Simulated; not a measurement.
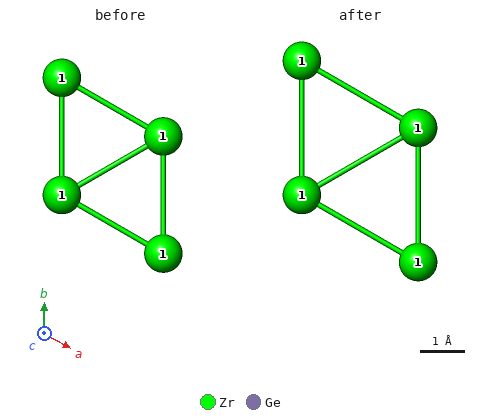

The structure of a crystal of ZrGe (a generated structure, set up in P6/mmm) (coarse preliminary run) before (left) and after (right) a relaxation, at one scale.

Style: ball-and-stick. Shown: the cell of the calculation, along the c axis.

The calculation used DFT PBE, scalar-relativistic, plane waves, PAW.

The input:
```yaml
crystal:
  lattice:
    - [2.68087429, 0.0, 0.0]
    - [-1.34043714, 2.32170524, 0.0]
    - [0.0, 0.0, 5.54549881]
  atoms:
    - { symbol: Zr, position: [0.0, 0.0, 0.0] }
    - { symbol: Ge, position: [0.0, 0.0, 0.5] }
basis:
  ecutwfc: 420
kpoints:
  mp_grid: { grid: [6, 6, 4] }
hamiltonian:
  xc: pbe
scf:
  occupations: { method: gaussian, width: 0.1 }
  lower_state_search: "off"
output:
  forces: true
  stress: true
  eigenvalues: true
relax:
  adjacent_minimum: "off"
  f_tol: 0.04
  max_steps: 70
  cell: { stress_tol: 0.4 }
```

Command:
```bash
dft run input.yaml --threads 1 --pin off --max-ram 2560MiB --backend cpu --events-out ev --progress --plain --runs-dir out
```

Describe what moved and what it gained.

After 5 accepted moves (7 points after the start) the energy has fallen by 582 meV per atom. All forces vanish by symmetry, so only the cell relaxes. Pressure: 30.87 GPa at the start and 0.08 GPa at the end. At 2 points the geometry stayed and the basis and grid were re-selected for the new cell (energy shift of 8.8 meV per atom at most each time). The atoms keep their places relative to the cell (all moves are under 0.005 Å). The drawn cell changes as follows: a = b 2.681 → 3.071 Å (+14.5 %), c 5.545 → 5.501 Å (−0.8 %); the volume changes by +30.1 %. Among the contacts that change: Ge2–Ge2 2.681 → 3.071 Å, Zr1–Zr1 2.681 → 3.071 Å, Zr1–Ge2 2.773 → 2.751 Å. The space group stays P6/mmm (No. 191).

Limits of the set-up: the k-point mesh may be coarse for a cell with partly filled bands.

Run time: the PBE cell relaxation behind this (2 atoms in its input) took 13 s (wall time) on one thread of Intel Xeon at 2.7 GHz, with a peak memory of 0.36 GiB. The host was shared, so the time is rough. The program was a development build.
